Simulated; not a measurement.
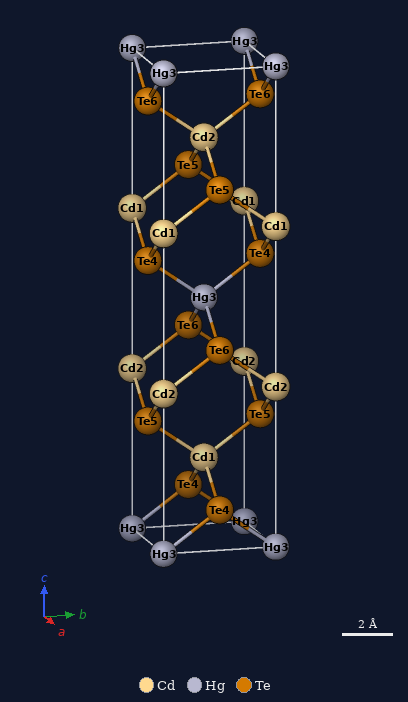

Fig. 1: The input geometry (ball-and-stick view of the cell 2 times as large as that of the calculation, set on its symmetry axes, seen slightly off an axis; atoms are numbered from 1 in the order of the input). An atom can appear more than once, as a periodic image.

**Geometry relaxation, with input and output: Cd₂HgTe₃**

The run: geometry relaxation of Cd₂HgTe₃ (I-4m2, 6 atoms in the cell). Method and program: DFT PBE, scalar-relativistic, plane waves, PAW, no spin polarisation.

The structure was made by a generator, so it may or may not be a known phase. Figures and captions count atoms from 1; the log counts them from 0 in places.

**Log**
```
basis.fft_grid_basis auto: the FFT boxes are laid along the combinations [[1, -1, 0], [0, 1, 0], [1, 0, 1]] of the cell's own vectors, 6.636, 10.473 and 4.692 Å long. The dense box has 45×72×32 points. Along the cell's own vectors, as sized, it would have 72×72×72, 3.60 times as many. Of the 8 symmetry operations that the crystal satisfies within crystal.symmetry.tolerance (time reversal apart; of a slab, those that keep its plane) the dense box along the cell's own vectors carries 8, and the one as laid loses 7 of those. basis.fft_grid_basis: typed keeps the cell's own vectors: state it where this run's energies or levels are differenced outside the engine with another run's, or held beside a run that keeps those vectors. Those combinations have planes normal to reciprocal vector 3, as the cell's own vectors have. Each planar average written beside output.write_density, output.write_potential has a row for each plane of the box: 32. The volumetric files lie along those combinations, not along the cell's own vectors: a cube or XSF file states them, and fields.json those of NumPy files.
Engine: dft, x86_64-unknown-linux-gnu
Pseudopotentials: kind: paw
Pseudopotential: Cd, paw, valence charge 20, recommended cutoff 420 eV (normal), Cd.paw
Pseudopotential: Hg, paw, valence charge 20, recommended cutoff 420 eV (normal), Hg.paw
Pseudopotential: Te, paw, valence charge 16, recommended cutoff 420 eV (normal), Te.paw
Functional definition: PBE
  parameter kappa = 0.804
  parameter beta = 0.06672455060314922
  exchange = pbe_x(kappa = kappa, mu = beta*pi^2/3)
  correlation = pbe_c(beta = beta)
Crystal: 6 atoms, lattice volume = 218.713 Å³
Basis set: ecut = 420 eV, 4265 PW (Γ), FFT grids on a1−a2, a2, a1+a3, exchange–correlation on 90×144×64 points (8 copies of the dense FFT grid, shifted against one another)
Bands: 65, of which v1, the nominal top of the filled ones, is band 54 counted from 1 (53 counted from 0)
Symmetry: 8 space group operations
Space group: I-4m2 (ITA 119), of the structure as read, at distance tolerance 6.0e-5 Å
k-points: 163 of 1728 (time reversal used)
Non-local potential: Cd, projectors of the file, l = 0: 3, l = 1: 2, l = 2: 2, l = 3: 1
Non-local potential: Hg, projectors of the file, l = 0: 3, l = 1: 2, l = 2: 2, l = 3: 1
Non-local potential: Te, projectors of the file, l = 0: 2, l = 1: 2, l = 2: 2, l = 3: 2
PAW form: soft (Blöchl's): semilocal exchange-correlation on the pseudo side does not see the compensation charge
PAW one-centre angular grid: Cd, 590 points (default); XC on 64 Gauss nodes
PAW one-centre angular grid: Hg, 590 points (default); XC on 64 Gauss nodes
PAW one-centre angular grid: Te, 590 points (default); XC on 64 Gauss nodes
Initial density: superposition of atomic densities (neutral atoms: chi_scale 0, normalization atom), corrected by the library's trained network
Initial wavefunctions: pseudopotential atomic-orbital guess
Functional: x = pbe(κ = 0.804, μ = 0.2195149727645171), c = pbe(β = 0.06672455060314922)
SCF iter   1: F=—  HF=-51264.410974 eV  |F-HF|=—  |Δ(HF+E_count)|=         —  Δρ=1.25e-3  dr2=8.91e-3  ethr=1.77e-3  ⟨swp⟩=6.9  Hψ=40186  notcnv=0  defer=89
preconditioner: auto → Resta (q_TF=auto, 2.426 Å⁻¹)  ε∞=4.0  [insulator: Δε(μ)=0.305 eV  Ē_g=10.620 eV  σ=0.100 eV  W_gap=0.84  n_scr=50 (ndim 8)  ℏωp=18.5 eV  f_vac=0.207  D(μ)=0.04/eV (n_scr^D=0)  ε∞_Penn≈4.0]
SCF iter   2: F=—  HF=-51264.410887 eV  |F-HF|=—  |Δ(HF+E_count)|=   8.71e-5  Δρ=7.80e-4  dr2=3.12e-3  ethr=8.25e-6  ⟨swp⟩=2.0  Hψ=16629  notcnv=0  defer=118
SCF iter   3: F=—  HF=-51264.410829 eV  |F-HF|=—  |Δ(HF+E_count)|=   5.84e-5  Δρ=3.49e-4  dr2=2.25e-4  ethr=2.89e-6  ⟨swp⟩=2.0  Hψ=14231  notcnv=0  defer=118
SCF iter   4: F=—  HF=-51264.410831 eV  |F-HF|=—  |Δ(HF+E_count)|=   1.74e-6  Δρ=1.17e-4  dr2=5.13e-5  ethr=2.09e-7  ⟨swp⟩=2.0  Hψ=18005  notcnv=0  defer=118
SCF iter   5: F=—  HF=-51264.411052 eV  |F-HF|=—  |Δ(HF+E_count)|=   2.21e-4  Δρ=5.52e-5  dr2=1.03e-5  ethr=4.75e-8  ⟨swp⟩=2.0  Hψ=13811  notcnv=0  defer=118
SCF iter   6: F=—  HF=-51264.411066 eV  |F-HF|=—  |Δ(HF+E_count)|=   1.46e-5  Δρ=1.80e-5  dr2=8.07e-7  ethr=9.57e-9  ⟨swp⟩=2.0  Hψ=18144  notcnv=0  defer=118
SCF iter   7: F=—  HF=-51264.411067 eV  |F-HF|=—  |Δ(HF+E_count)|=   9.83e-7  Δρ=6.76e-6  dr2=1.07e-7  ethr=7.47e-10  ⟨swp⟩=2.0  Hψ=16677  notcnv=0  defer=118
SCF iter   8: F=-51264.411067 eV  HF=-51264.411067 eV  |F-HF|=1.80e-9  |Δ(HF+E_count)|=   1.62e-7  Δρ=2.20e-6  dr2=1.37e-8  ethr=9.26e-11  ⟨swp⟩=15.3  Hψ=71807  notcnv=0
SCF 1 converged in 8 iterations: F = -51264.411067 eV  dr2 = 1.37e-8
  greatest PAW one-centre occupation: 1.000 electrons in one spin orbital (limit 2), on the Hg atom at site 2 (counted from 0), in its partial waves of l = 0
relax step   1: F+E_penalty+E_count = -51264.41106743 eV  Δ(F+E_penalty+E_count) = +0.000e0 eV  max|allowed force component| = 2.498e-3 eV/Å  Δτ_max = 0.0000 Å  P = -0.030 GPa  Ω = 218.713 Å³  (8 SCF iters, dr2 threshold 1.00e-7 eV, accepted)
Initial density: handed on by an earlier stage of this run
Initial wavefunctions: pseudopotential atomic-orbital guess (no wavefunctions were taken with the density)
iter 1 solved again at ethr=3.82e-7 eV; its pass at ethr=3.10e-3 eV (dr2=4.12e-4 eV) is discarded
SCF iter   1: F=—  HF=-51264.410904 eV  |F-HF|=—  |Δ(HF+E_count)|=         —  Δρ=2.35e-6  dr2=1.28e-8  ethr=3.82e-7  ⟨swp⟩=3.6  Hψ=66671  notcnv=0
eigensolver tolerance schedule: the retry pair's looser diagonalisation over-reported the residual by 32276.49 of it (diagonalisation noise at an unbounded share of the residual, at the tolerance the schedule requests for it); recorded, not acted on — ethr = c·dr2/N_el stays at c = 1.0e-1
preconditioner: auto → Resta (q_TF=auto, 2.426 Å⁻¹)  ε∞=4.0  [insulator: Δε(μ)=0.295 eV  Ē_g=10.608 eV  σ=0.100 eV  W_gap=0.77  n_scr=50 (ndim 8)  ℏωp=18.5 eV  f_vac=0.205  D(μ)=0.04/eV (n_scr^D=0)  ε∞_Penn≈4.0]
SCF iter   2: F=—  HF=-51264.411067 eV  |F-HF|=—  |Δ(HF+E_count)|=   1.63e-4  Δρ=1.19e-6  dr2=4.31e-9  ethr=1.18e-11  ⟨swp⟩=4.0  Hψ=26989  notcnv=0
SCF iter   3: F=—  HF=-51264.411067 eV  |F-HF|=—  |Δ(HF+E_count)|=   3.38e-9  Δρ=4.86e-7  dr2=6.51e-10  ethr=3.99e-12  ⟨swp⟩=2.0  Hψ=13840  notcnv=0
SCF iter   4: F=—  HF=-51264.411067 eV  |F-HF|=—  |Δ(HF+E_count)|=   1.24e-9  Δρ=1.88e-7  dr2=1.18e-10  ethr=1.00e-12  ⟨swp⟩=2.0  Hψ=14561  notcnv=0
SCF iter   5: F=-51264.411067 eV  HF=-51264.411067 eV  |F-HF|=5.82e-11  |Δ(HF+E_count)|=  3.06e-10  Δρ=7.01e-8  dr2=2.30e-11  ethr=1.00e-12  ⟨swp⟩=8.2  Hψ=47932  notcnv=0
SCF 2 converged in 5 iterations: F = -51264.411067 eV  dr2 = 2.30e-11
relax step   2: F+E_penalty+E_count = -51264.41106744 eV  Δ(F+E_penalty+E_count) = -5.908e-9 eV  max|allowed force component| = 2.485e-3 eV/Å  Δτ_max = 0.0000 Å  P = -0.030 GPa  Ω = 218.713 Å³  stress off target by 3.42e-2 GPa  SCF on the basis re-selected at this cell (its energy is not comparable with the rows above)  (5 SCF iters)
```

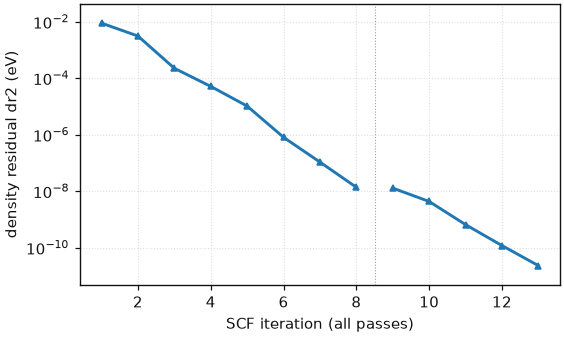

Fig. 2: Convergence of the self-consistent field: density residual dr2 against the SCF iteration. The dotted lines part the SCF passes of the relaxation: geometry steps, rejected trials and re-solves on a re-selected basis. The passes take 8 and 5 iterations.

```
basis re-selected at this cell: Δ(F+E_penalty+E_count) = -5.908e-9 eV, ΔP = +0.000 GPa vs the last step (what re-selecting the basis moved, of the pressure what is left beyond the Pulay correction that the steps carried, after the strain that the cell walked since its last selection, with what the two solves' SCF thresholds leave and, on support functions, any second-order correction that the steps lacked; it is no measure of the basis error at this ecutwfc). This SCF's stress stands 3.42e-2 GPa from its target on what of the cell is left free (relax.cell.stress_tol is 5.00e-2 GPa) and its largest allowed force component is 2.48e-3 eV/Å (relax.f_tol is 1.00e-2 eV/Å): within both
SCF converged after 5 iterations
Free energy (F): -51264.411067 eV
Harris-Foulkes:  -51264.411067 eV  (|F-HF|=5.82e-11)
Internal energy: -51264.410887 eV  (E = F + TS)
E sigma→0 (E₀):  -51264.410977 eV
Entropy (-TS):   -0.000180 eV (-0.030 meV/atom)
Fermi energy:    6.982013 eV
--- Per-component energies (eV) ---
  E_band       = -2438.310862
  E_kinetic    = 2151.770314
  E_local      = -16105.963869  (includes V_loc(G=0)·N_el)
  E_nonlocal   = -791.157540
  E_hartree    = 7992.456538
  E_xc         = -944.722450
  E_vxc        = -1015.160686  (∫ρ·V_xc dr)
  E_paw        = -32098.779924  (= ΣΔE_a)
  E_vpaw       = -2662.712912  (= ΣTr[D̂ρ^β])
  E_aug_tail   = 0.000422  (compensation charges beyond the density's cutoff)
  E_ewald      = -11468.014378
  E_smearing   = -0.000180  (= −TS)
  E_closure    = 0.000000  (closes the sum)
  Σ components = -51264.411067   (vs F -51264.411067, Δ=0.00e0)
--- Forces (eV/Å), atoms counted from 1 ---
  atom   1  Cd    -0.00000000    -0.00000000     0.00050642
  atom   2  Cd    -0.00000000    -0.00000000    -0.00050642
  atom   3  Hg    -0.00000000    -0.00000000     0.00000000
  atom   4  Te     0.00000000     0.00000000     0.00248489
  atom   5  Te     0.00000000     0.00000000     0.00000000
  atom   6  Te     0.00000000     0.00000000    -0.00248489
  max |Σ_I F_I| component: 1.32e-16 eV/Å
--- Stress (GPa, compression-positive) ---
       -0.034170      -0.000000       0.000000
       -0.000000      -0.034170       0.000000
        0.000000       0.000000      -0.020252
  P = ⅓ Tr σ = -0.0295 GPa (-0.295 kbar)
--- Band table (eV; the first three rows and the last of 163) ---
  k-point 0: bands = ["-107.4626", "-95.2297", "-95.2297", "-56.2918", "-56.2918", "-56.2917", "-56.2917", "-56.2912", "-56.2912", "-55.9218", "-55.9196", "-55.9196", "-29.2770", "-29.2768", "-29.2766", "-29.2766", "-29.2592", "-29.2591", "-29.2517", "-29.2517", "-29.2469", "-29.2468", "-29.1572", "-29.1566", "-29.1566", "-29.1511", "-29.1510", "-4.1710", "-3.7805", "-3.7702", "-1.3013", "-1.3013", "-1.2337", "-1.2337", "-1.2332", "-1.1603", "-1.1425", "-1.1099", "-1.0969", "-0.9645", "0.3418", "0.3418", "0.5019", "0.5483", "0.6685", "3.0280", "3.5980", "5.4016", "5.4016", "5.5116", "5.5116", "6.8649", "6.8697", "6.8697", "6.9298", "9.2366", "9.5237", "9.8989", "10.0234", "11.4265", "11.4265", "11.4274", "13.7954", "14.0432", "14.0450"]
  k-point 1: bands = ["-107.4626", "-95.2297", "-95.2297", "-56.2918", "-56.2918", "-56.2917", "-56.2917", "-56.2912", "-56.2912", "-55.9218", "-55.9196", "-55.9196", "-29.2770", "-29.2767", "-29.2767", "-29.2766", "-29.2593", "-29.2591", "-29.2517", "-29.2517", "-29.2468", "-29.2468", "-29.1571", "-29.1566", "-29.1566", "-29.1510", "-29.1510", "-4.1373", "-3.7714", "-3.7625", "-1.2976", "-1.2890", "-1.2534", "-1.2400", "-1.1940", "-1.1560", "-1.1377", "-1.1118", "-1.1006", "-0.9411", "0.3406", "0.3514", "0.5372", "0.5569", "0.6607", "2.9445", "3.5048", "5.2485", "5.3204", "5.4787", "5.5327", "5.9548", "6.7013", "6.7065", "7.8696", "9.4406", "9.7526", "10.1469", "10.2830", "11.1092", "11.6673", "11.6706", "13.0103", "13.0375", "14.0844"]
  k-point 2: bands = ["-107.4626", "-95.2297", "-95.2297", "-56.2918", "-56.2918", "-56.2917", "-56.2917", "-56.2912", "-56.2912", "-55.9218", "-55.9196", "-55.9196", "-29.2769", "-29.2767", "-29.2767", "-29.2766", "-29.2593", "-29.2592", "-29.2517", "-29.2517", "-29.2468", "-29.2467", "-29.1570", "-29.1567", "-29.1567", "-29.1510", "-29.1510", "-4.0441", "-3.7466", "-3.7417", "-1.2851", "-1.2567", "-1.2546", "-1.2449", "-1.1476", "-1.1356", "-1.1265", "-1.1181", "-1.1104", "-0.8845", "0.3506", "0.3835", "0.5808", "0.6211", "0.6382", "2.7446", "3.2880", "4.8994", "4.9632", "4.9858", "5.5967", "5.7085", "6.3115", "6.3151", "8.7039", "9.7617", "10.1127", "10.5725", "10.9133", "11.0727", "12.1490", "12.1931", "12.2957", "12.3034", "14.0098"]
  k-point 162: bands = ["-107.4626", "-95.2297", "-95.2297", "-56.2918", "-56.2918", "-56.2917", "-56.2917", "-56.2912", "-56.2912", "-55.9218", "-55.9196", "-55.9196", "-29.2770", "-29.2768", "-29.2766", "-29.2766", "-29.2593", "-29.2591", "-29.2517", "-29.2517", "-29.2469", "-29.2468", "-29.1572", "-29.1566", "-29.1566", "-29.1511", "-29.1510", "-4.0906", "-3.9814", "-3.6528", "-1.3006", "-1.3006", "-1.2565", "-1.2347", "-1.2347", "-1.1726", "-1.1345", "-1.1098", "-1.0970", "-0.9270", "0.3427", "0.3427", "0.5375", "0.5766", "0.6685", "2.4977", "4.7173", "5.1047", "5.1047", "5.2425", "6.2045", "6.2045", "6.4078", "6.4078", "8.5165", "9.0234", "9.3624", "9.6008", "10.5213", "10.6034", "12.2844", "12.2844", "12.3061", "12.3061", "14.1370"]
--- Relaxed structure (1 steps of the walk, 1 accepted, 1 SCFs on fresh bases) ---
  F+E_penalty+E_count = -51264.41106744 eV   max|allowed force component| = 2.485e-3 eV/Å   (the final SCF, on the basis selected at the relaxed cell)
  cell:  # Å, volume = 218.7126 Å³
    - [-2.346165, 2.346165, 9.93337]
    - [2.346165, -2.346165, 9.93337]
    - [2.346165, 2.346165, -9.93337]
  atoms:
    - { symbol: Cd, position: [0.6668560000000001, 0.6668560000000001, 0.0] }
    - { symbol: Cd, position: [0.333144, 0.333144, 0.0] }
    - { symbol: Hg, position: [0.0, 0.0, 0.0] }
    - { symbol: Te, position: [0.5839489999999999, 0.08394900000000002, 0.49999999999999994] }
    - { symbol: Te, position: [0.25, 0.75, 0.49999999999999994] }
    - { symbol: Te, position: [0.916051, 0.41605100000000006, 0.49999999999999994] }
```

**Trajectory as extended XYZ (Å, eV, eV/Å), 2 frames, from step=1 to step=2**
```
6
Lattice="-2.3462 2.3462 9.9334 2.3462 -2.3462 9.9334 2.3462 2.3462 -9.9334" Properties=species:S:1:pos:R:3:forces:R:3 step=1 energy=-51264.41107 pressure_GPa=-0.03
Cd    0.0000    0.0000   13.2483    0.0000   0.0000   0.0005
Cd    0.0000    0.0000    6.6185    0.0000   0.0000  -0.0005
Hg    0.0000    0.0000    0.0000    0.0000   0.0000   0.0000
Te    0.0000    2.3462    1.6678    0.0000   0.0000   0.0025
Te    2.3462    0.0000    4.9667    0.0000   0.0000   0.0000
Te    0.0000    2.3462    8.2656    0.0000   0.0000  -0.0025
6
Lattice="-2.3462 2.3462 9.9334 2.3462 -2.3462 9.9334 2.3462 2.3462 -9.9334" Properties=species:S:1:pos:R:3:forces:R:3 step=2 energy=-51264.41107 pressure_GPa=-0.03
Cd    0.0000    0.0000   13.2483    0.0000   0.0000   0.0005
Cd    0.0000    0.0000    6.6185    0.0000   0.0000  -0.0005
Hg    0.0000    0.0000    0.0000    0.0000   0.0000   0.0000
Te    0.0000    2.3462    1.6678    0.0000   0.0000   0.0025
Te    2.3462    0.0000    4.9667    0.0000   0.0000   0.0000
Te    0.0000    2.3462    8.2656    0.0000   0.0000  -0.0025
```

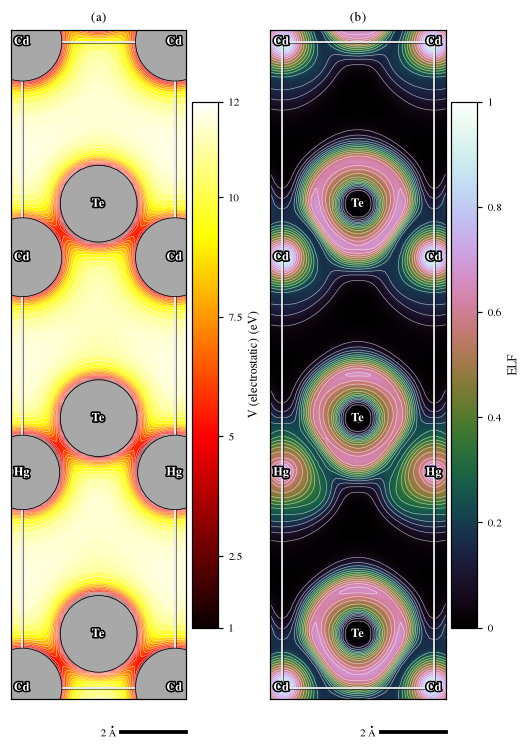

Fig. 3: (a) electrostatic potential energy of an electron; (b) ELF on the (100) plane of the conventional cell. Grey discs, where drawn, cover atomic cores. Atoms in the plane: Cd, Hg and Te. Cd–Te (2.87 Å): the ELF peaks at about 0.70 in the valence shell of Te, 1.2 Å from its nucleus, and drops to about 0.15 between the two atoms. Hg–Te (2.88 Å): the ELF peaks at about 0.60 in the valence shell of Te, 1.2 Å from its nucleus, and drops to about 0.25 between the two atoms. The strong features right at Cd and Hg lie inside the PAW spheres (semicore, d or f shells) and say nothing about bonding. Outside the cores the potential energy rises away from the atoms and is highest about 2.7 Å from the nearest atoms; outside the discs it spans about 10 eV, and its zero is arbitrary. The plotted fields are those of the smooth pseudo-waves, so they aren't physical inside the PAW spheres.

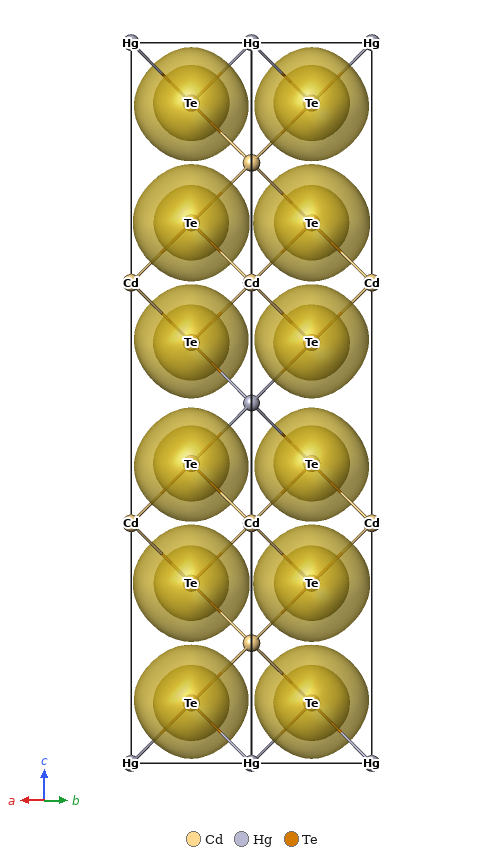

Fig. 4: Isosurface of the electron localisation function at 0.55 (yellow), seen along [110]. Only the valence region is drawn (cores and ρ < 0.01 e/Å³ removed). Sticks mark near contacts. The outline is the cell set on symmetry axes. Values along some short contacts: Cd–Te (2.87 Å): the ELF peaks at about 0.70 in the valence shell of Te, 1.2 Å from its nucleus, and drops to about 0.15 between the two atoms. Hg–Te (2.88 Å): the ELF peaks at about 0.60 in the valence shell of Te, 1.2 Å from its nucleus, and drops to about 0.25 between the two atoms.

The run was set up as follows.

**Input file**
```yaml
crystal:
  lattice:
    - [-2.346165, 2.346165, 9.93337]
    - [2.346165, -2.346165, 9.93337]
    - [2.346165, 2.346165, -9.93337]
  atoms:
    - { symbol: Cd, position: [0.666856, 0.666856, 0.0] }
    - { symbol: Cd, position: [0.333144, 0.333144, 0.0] }
    - { symbol: Hg, position: [0.0, 0.0, 0.0] }
    - { symbol: Te, position: [0.583949, 0.083949, 0.5] }
    - { symbol: Te, position: [0.25, 0.75, 0.5] }
    - { symbol: Te, position: [0.916051, 0.416051, 0.5] }
basis:
  ecutwfc: 420
kpoints:
  mp_grid: { grid: [12, 12, 12] }
hamiltonian:
  xc: pbe
scf:
  occupations: { method: gaussian, width: 0.1 }
output:
  forces: true
  stress: true
  eigenvalues: true
  write_density: true
  write_potential: true
  elf: true
  volumetric_format: npy
relax:
  adjacent_minimum: "off"
  f_tol: 0.01
  max_steps: 80
  cell: { stress_tol: 0.05 }
```

Launch command:
```bash
dft run input.yaml --threads 4 --pin off --max-ram 8192MiB --backend cpu --events-out ev --progress --plain --runs-dir out
```

**Results in brief**

- outcome: converged
- space group (tolerance 0.01 Å): I-4m2 (119)
- electrons treated: 108
- free energy: −51264.4111 eV
- Fermi energy: 6.982 eV
- gap on the k-point mesh: 0.06 eV by band count, under the smearing
- pressure: −0.03 GPa
- final volume: 218.71 Å³
- largest force (length of the vector) at the end: 0.002 eV/Å
- final cell: a = 10.473 Å, b = 10.473 Å, c = 10.473 Å, α = 154.11°, β = 154.11°, γ = 36.94°
- hardware: 4 threads of Intel Xeon (Granite Rapids), 160 GiB of memory available, shared host
- wall time: 72 s (CPU time 4.5 min)
- peak memory: 1.8 GiB

Spin–orbit coupling is left out, which matters for Hg.
